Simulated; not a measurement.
Geometry relaxation, with input and output: GeSe (part 2 of 2)

Continued. System: GeSe (Fm-3m, 2 atoms in the cell). Method: DFT PBEsol, scalar-relativistic, plane waves, PAW, no spin polarisation; cutoff 420 eV, 12×12×12 k-mesh, Gaussian smearing of 0.01 eV. The structure was built on a prototype by a generator; it need not be a known phase.

Geometry of the input (Å; fractional positions):
```
0.0000  2.8085  2.8085
2.8085  0.0000  2.8085
2.8085  2.8085  0.0000
Ge 0.0000  0.0000  0.0000
Se 0.5000  0.5000  0.5000
```

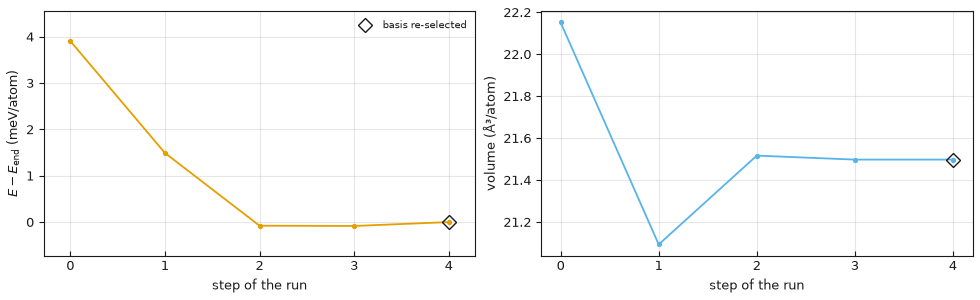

**Figure 1.** Progress of the relaxation, step by step (the first geometry is step 0 here and step 1 in the log).

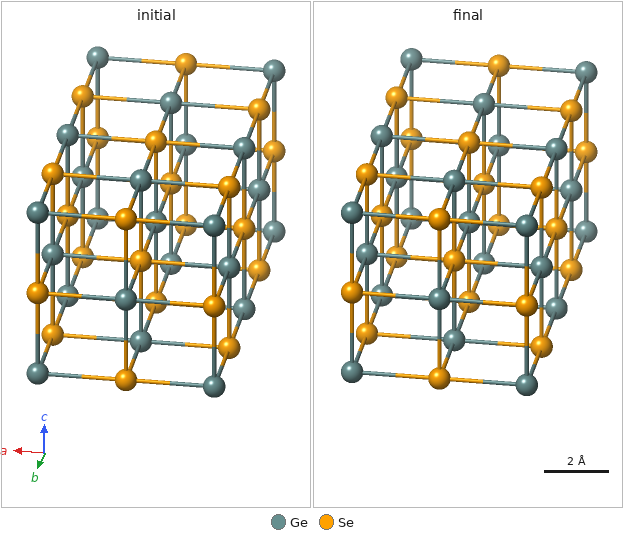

**Figure 2.** Before (left) and after (right) the relaxation, at one scale (ball-and-stick view of the cell 4 times as large as that of the calculation, set on its symmetry axes, repeated 1 × 2 × 1, seen at an oblique angle). No atom moves by more than 0.005 Å relative to the cell. The drawn cell changes as follows: a = b = c 5.617 → 5.561 Å (−1.0 %); the volume changes by −3.0 %. Distances before and after: Ge1–Se2 2.808 → 2.781 Å. The space group stays Fm-3m (No. 225). The energy falls by 4.0 meV per atom in 3 geometry steps. All forces vanish by symmetry, so only the cell relaxes. Pressure: −1.87 GPa at the start and 0.00 GPa at the end. A last SCF at the same geometry on a re-selected plane-wave basis shifts the energy by +0.1 meV per atom. (Atoms are counted from 1 in the order of the input.)

```
basis re-selected at this cell: Δ(F+E_penalty+E_count) = +1.683e-4 eV, ΔP = +0.003 GPa vs the last step (what re-selecting the basis moved, of the pressure what is left beyond the Pulay correction that the steps carried, after the strain that the cell walked since its last selection, with what the two solves' SCF thresholds leave and, on support functions, any second-order correction that the steps lacked; it is no measure of the basis error at this ecutwfc). This SCF's stress stands 7.00e-4 GPa from its target on what of the cell is left free (relax.cell.stress_tol is 5.00e-2 GPa) and its largest allowed force component is 1.97e-30 eV/Å (relax.f_tol is 5.00e-3 eV/Å): within both
SCF converged after 6 iterations
Free energy (F): -9678.185633 eV
Harris-Foulkes:  -9678.185633 eV  (|F-HF|=0.00e0)
Internal energy: -9678.185633 eV  (E = F + TS)
E sigma→0 (E₀):  -9678.185633 eV
Fermi energy:    10.113417 eV
--- Per-component energies (eV) ---
  E_band       = -496.344459
  E_kinetic    = 228.130038
  E_local      = -4492.909726  (includes V_loc(G=0)·N_el)
  E_nonlocal   = -177.254025
  E_hartree    = 2096.880700
  E_xc         = -178.445425
  E_vxc        = -162.803876  (∫ρ·V_xc dr)
  E_paw        = -3841.426607  (= ΣΔE_a)
  E_vpaw       = -85.267949  (= ΣTr[D̂ρ^β])
  E_aug_tail   = -0.000329  (compensation charges beyond the density's cutoff)
  E_ewald      = -3315.086646
  E_core_change = 1.926387  (= ΣΔE_core)
  E_smearing   = -0.000000  (= −TS)
  E_closure    = -0.000000  (closes the sum)
  Σ components = -9678.185633   (vs F -9678.185633, Δ=0.00e0)
--- Forces (eV/Å), atoms counted from 1 ---
  atom   1  Ge    -0.00000000     0.00000000     0.00000000
  atom   2  Se    -0.00000000     0.00000000     0.00000000
  max |Σ_I F_I| component: 8.41e-30 eV/Å
--- Stress (GPa, compression-positive) ---
        0.000700      -0.000000      -0.000000
       -0.000000       0.000700      -0.000000
       -0.000000      -0.000000       0.000700
  P = ⅓ Tr σ = 0.0007 GPa (0.007 kbar)
--- Band table (eV; the first three rows and the last of 72) ---
  k-point 0: bands = ["-38.1852", "-38.1852", "-38.1833", "-38.1833", "-38.1833", "-15.0998", "-15.0998", "-15.0963", "-15.0963", "-15.0963", "-5.1654", "4.6490", "7.6175", "7.6175", "7.6175", "14.1773", "14.1773", "14.1773", "15.8813"]
  k-point 1: bands = ["-38.1852", "-38.1852", "-38.1833", "-38.1833", "-38.1833", "-15.0999", "-15.0999", "-15.0962", "-15.0960", "-15.0960", "-5.0930", "4.2399", "7.6198", "7.6198", "7.8997", "13.7439", "13.7439", "13.7736", "15.8682"]
  k-point 2: bands = ["-38.1852", "-38.1852", "-38.1832", "-38.1832", "-38.1832", "-15.1005", "-15.1005", "-15.0960", "-15.0951", "-15.0951", "-4.8811", "3.3364", "7.6336", "7.6336", "8.4348", "12.8745", "12.8745", "12.9439", "15.9728"]
  k-point 71: bands = ["-38.1853", "-38.1851", "-38.1831", "-38.1831", "-38.1828", "-15.1083", "-15.0995", "-15.0939", "-15.0939", "-15.0882", "-3.1348", "1.5460", "4.2743", "4.2743", "9.0871", "11.1167", "15.5543", "15.5543", "17.3148"]
--- Relaxed structure (4 steps of the walk, 4 accepted, 1 SCFs on fresh bases) ---
  F+E_penalty+E_count = -9678.18563274 eV   max|allowed force component| = 1.972e-30 eV/Å   (the final SCF, on the basis selected at the relaxed cell)
  cell:  # Å, volume = 42.9957 Å³
    - [1.2738430082238982e-34, 2.78055532298083, 2.78055532298083]
    - [2.78055532298083, 2.3566095652142103e-34, 2.78055532298083]
    - [2.78055532298083, 2.78055532298083, -8.59844030551131e-34]
  atoms:
    - { symbol: Ge, position: [1.0057838204700688e-33, -2.7430467831001964e-34, -9.143489277000637e-34] }
    - { symbol: Se, position: [0.49999999999999994, 0.49999999999999994, 0.49999999999999994] }
```

### Trajectory as extended XYZ (Å, eV, eV/Å), 5 frames, from step=1 to step=5
```
2
Lattice="0.0000 2.8085 2.8085 2.8085 0.0000 2.8085 2.8085 2.8085 0.0000" Properties=species:S:1:pos:R:3:forces:R:3 step=1 energy=-9678.17782 pressure_GPa=-1.87
Ge    0.0000    0.0000    0.0000    0.0000   0.0000   0.0000
Se    2.8085    2.8085    2.8085    0.0000   0.0000   0.0000
2
Lattice="0.0000 2.7630 2.7630 2.7630 0.0000 2.7630 2.7630 2.7630 0.0000" Properties=species:S:1:pos:R:3:forces:R:3 step=2 energy=-9678.18265 pressure_GPa=1.31
Ge    0.0000    0.0000    0.0000    0.0000   0.0000   0.0000
Se    2.7630    2.7630    2.7630    0.0000   0.0000   0.0000
2
Lattice="0.0000 2.7814 2.7814 2.7814 0.0000 2.7814 2.7814 2.7814 0.0000" Properties=species:S:1:pos:R:3:forces:R:3 step=3 energy=-9678.18579 pressure_GPa=-0.06
Ge    0.0000    0.0000    0.0000    0.0000   0.0000   0.0000
Se    2.7814    2.7814    2.7814    0.0000   0.0000   0.0000
2
Lattice="0.0000 2.7806 2.7806 2.7806 0.0000 2.7806 2.7806 2.7806 0.0000" Properties=species:S:1:pos:R:3:forces:R:3 step=4 energy=-9678.18580 pressure_GPa=-0.00
Ge    0.0000    0.0000    0.0000    0.0000   0.0000   0.0000
Se    2.7806    2.7806    2.7806    0.0000   0.0000   0.0000
2
Lattice="0.0000 2.7806 2.7806 2.7806 0.0000 2.7806 2.7806 2.7806 0.0000" Properties=species:S:1:pos:R:3:forces:R:3 step=5 energy=-9678.18563 pressure_GPa=0.00
Ge    0.0000    0.0000    0.0000    0.0000   0.0000   0.0000
Se    2.7806    2.7806    2.7806    0.0000   0.0000   0.0000
```

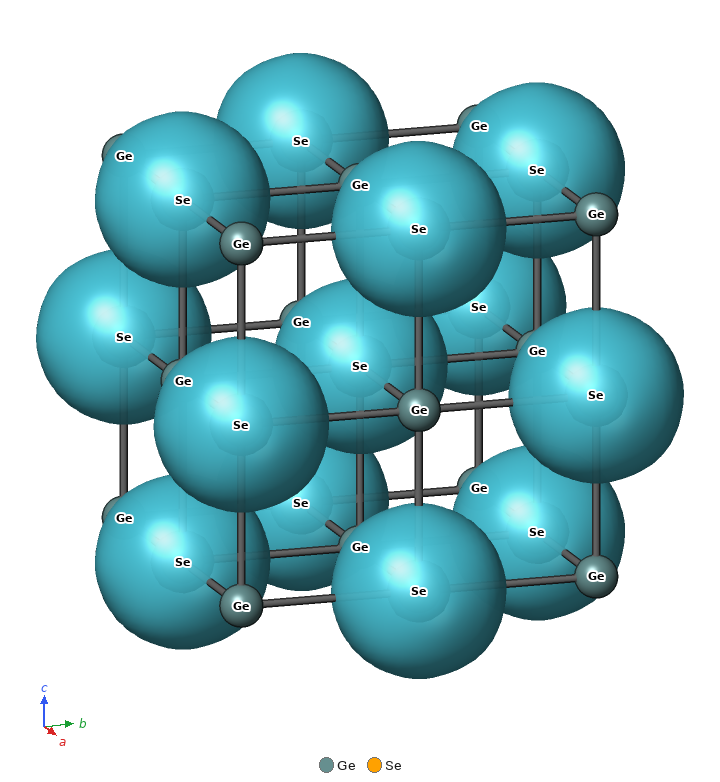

**Figure 3.** Isosurface of the ELF at 0.55 (cyan), seen slightly off an axis. Only the valence region is drawn (cores and ρ < 0.01 e/Å³ removed). Sticks mark near contacts. The outline is the cell set on symmetry axes. Along the contacts the grid gives the following. Ge–Se (2.78 Å): the ELF peaks at about 0.80 in the valence shell of Se, 0.8 Å from its nucleus, and drops to about 0.40 between the two atoms. The fields are those of the smooth PAW valence density.

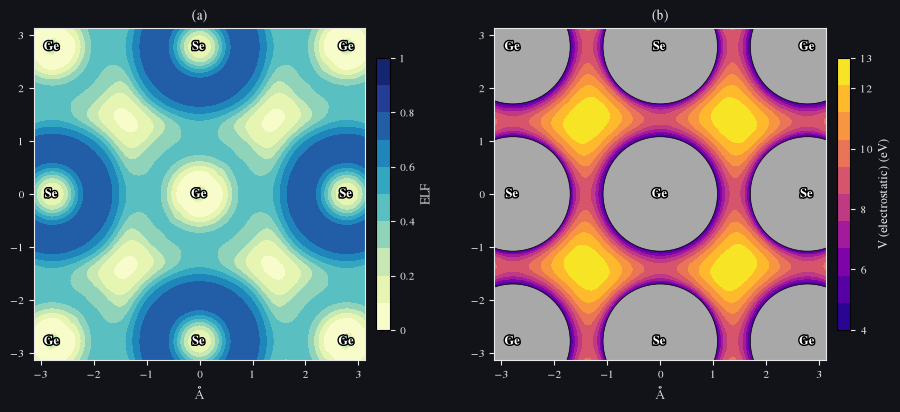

**Figure 4.** (a) electron localisation function; (b) electrostatic potential energy of an electron on the (010) plane of the conventional cell. Grey discs, where drawn, cover atomic cores. The plane passes through Ge and Se nuclei. Ge–Se (2.78 Å): the ELF peaks at about 0.80 in the valence shell of Se, 0.8 Å from its nucleus, and drops to about 0.40 between the two atoms. Outside the cores the potential energy rises away from the atoms and is highest about 2.0 Å from the nearest atoms; outside the discs it spans about 8 eV, and its zero is arbitrary.

### Key numbers

```json
{"quantity": "outcome", "value": "converged"}
{"quantity": "space group (tolerance 0.01 Å)", "value": "Fm-3m (225)"}
{"quantity": "electrons treated", "value": "30"}
{"quantity": "free energy", "value": "−9678.1856 eV"}
{"quantity": "Fermi energy", "value": "10.113 eV"}
{"quantity": "gap on the k-point mesh", "value": "0.30 eV"}
{"quantity": "pressure", "value": "0.00 GPa"}
{"quantity": "final volume", "value": "43.00 Å³"}
{"quantity": "largest force (length of the vector) at the end", "value": "under 0.001 eV/Å"}
{"quantity": "final cell", "value": "a = 3.932 Å, b = 3.932 Å, c = 3.932 Å, α = 60.00°, β = 60.00°, γ = 60.00°"}
{"quantity": "wall time", "value": "9.3 s"}
{"quantity": "peak memory", "value": "0.44 GiB"}
```
